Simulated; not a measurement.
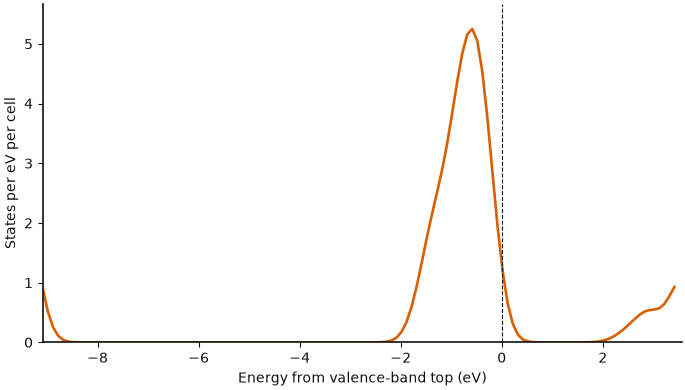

Density of states of rocksalt BaS, space group Fm-3m (No. 225), 2 atoms in the primitive cell, relaxed with r2SCAN (cubic a = 6.424 Å). Method: PBE, built-in PAW set, no spin polarisation, no spin-orbit coupling, 8×8×8 k mesh, 420 eV cutoff, Fermi-Dirac smearing of 0.02 eV. Energies are counted from the top of the valence band. The DOS curve is built from the levels of the k mesh with Gaussians 0.55 eV wide, which also blur the band edges; ripples of that width can come from the mesh.

There is a gap; over the k points computed it is 2.23 eV (indirect; the smallest direct gap on the k mesh is 2.35 eV). Within the window shown, the tallest peak of the filled states lies 0.6 eV under the valence-band top, at about 5.3 states per eV and cell.

Spin-orbit coupling is left out, which matters for Ba. LDA, GGA and most meta-GGA functionals understate gaps.

Cost: the PBE band structure behind this (2 atoms in its input) took 2.1 s on 2 threads of Arm Neoverse V1. The command was `dft run input.yaml --threads 2 --pin off --max-ram 2211MiB --backend cpu --events-out ev --progress --plain --runs-dir out`. The host was shared, and the program was a development build.
